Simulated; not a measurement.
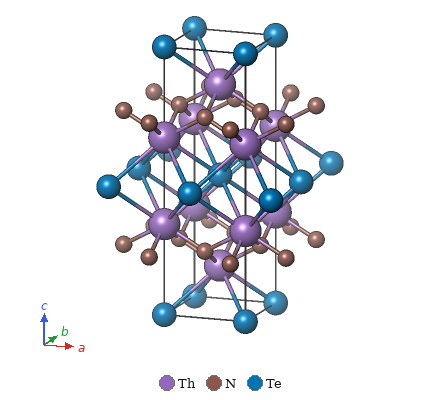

The structure; the drawing may span several cells.

Structure (in its standard cell), coordinates from a relaxation at fixed volume with the program, DFT PBEsol, scalar-relativistic, plane waves, PAW:

```cif
data_structure
_symmetry_space_group_name_H-M 'P 1'
_symmetry_Int_Tables_number 1
_cell_length_a 4.0561
_cell_length_b 4.0561
_cell_length_c 12.8843
_cell_angle_alpha 90.000
_cell_angle_beta 90.000
_cell_angle_gamma 90.000
_cell_volume 211.97
loop_
_atom_site_label
_atom_site_type_symbol
_atom_site_fract_x
_atom_site_fract_y
_atom_site_fract_z
_atom_site_occupancy
Th1 Th 0.00000 0.00000 0.33837 1
Th2 Th 0.50000 0.50000 0.16163 1
N1 N 0.00000 0.50000 0.25000 1
N2 N 0.50000 0.00000 0.25000 1
Te1 Te 0.00000 0.00000 0.00000 1
Th3 Th 0.50000 0.50000 0.83837 1
Th4 Th 0.00000 0.00000 0.66163 1
N3 N 0.50000 0.00000 0.75000 1
N4 N 0.00000 0.50000 0.75000 1
Te2 Te 0.50000 0.50000 0.50000 1
```

Q: Predict the [110] zone-axis pattern (100 kV, kinematic, B = 0.8 Å²).

A: The spots form a rectangular net whose two shortest vectors correspond to d = 6.44 Å and 2.87 Å, 90.0° apart. They are 0 0 2 and 1 -1 0. The pattern has symmetry 2mm. The lattice centring (I) removes all reflections that break h + k + l = 2n.

Strongest reflections with d > 0.99 Å, one of each family (|F|² from tabulated Gaussian fits of the electron scattering factors, times a small damping for the curvature of the Ewald sphere):

```csv
hkl,d (Å),I (strongest = 100)
1 -1 0,2.868,100
1 -1 6,1.719,57
0 0 6,2.147,56
2 -2 0,1.434,37
0 0 12,1.074,14
0 0 2,6.442,14
```

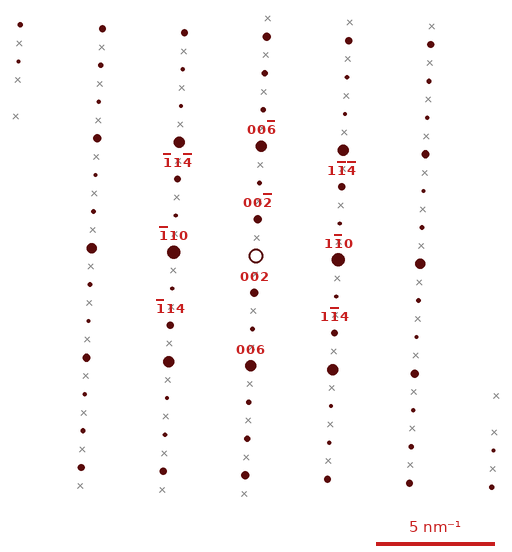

Calculated pattern, seen from the source side with [110] pointing towards the source; crosses mark the places of extinct reflections.

Time and hardware: a run of the PBEsol fixed-volume relaxation behind this (5 atoms in its input) took 4.2 s on 4 threads of AMD EPYC 9R45 (Zen 5), with a peak memory of 0.64 GiB. The command was `dft run input.yaml --threads 4 --pin off --max-ram 8192MiB --backend cpu --events-out ev --progress --plain --runs-dir out`. The host was shared, so the time is rough. The program was a development build.
